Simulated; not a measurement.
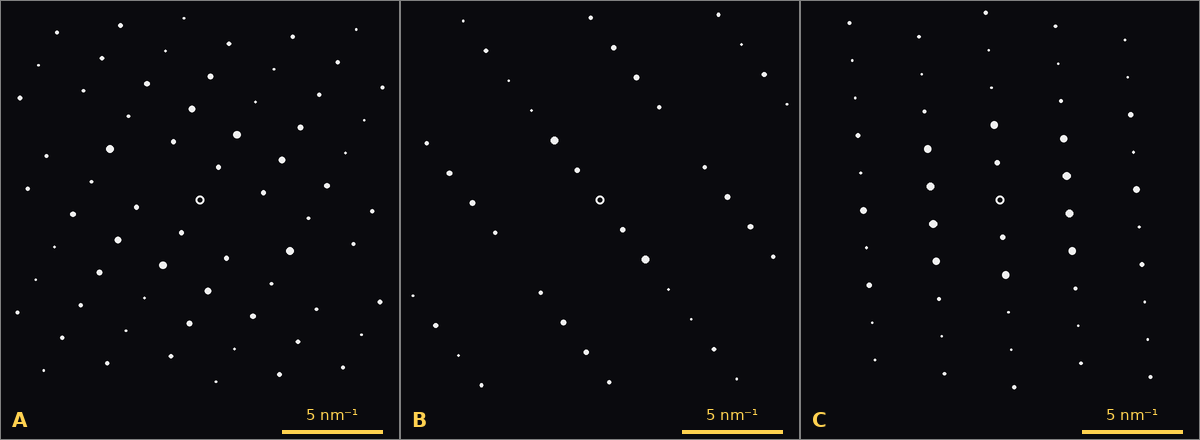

The patterns are kinematic simulations for 120 kV electrons (no multiple scattering; isotropic B = 0.5 Å²).

All three come from CaSi, space group Cmcm (No. 63), a = 4.473 Å, b = 10.653 Å, c = 3.865 Å. Structure: the input geometry of an electronic-structure calculation (not necessarily at equilibrium).

**Assign the zone axes [100], [101], [102] to A, B and C.**

A is [100]: rectangular net of 0 2 0 at d = 5.33 Å and 0 0 1 (itself extinct) at d = 3.86 Å, at 90.0°. B is [102]: rectangular net of 0 2 0 at d = 5.33 Å and 2 0 -1 (itself extinct) at d = 1.94 Å, at 90.0°. C is [101]: centred rectangular net of 0 2 0 at d = 5.33 Å and 1 1 -1 at d = 2.82 Å, at 74.7°.

Time and hardware: the PBEsol single point behind this (4 atoms in its input) took 24 s of wall time on 4 threads (processor not recorded). The program was a development build.
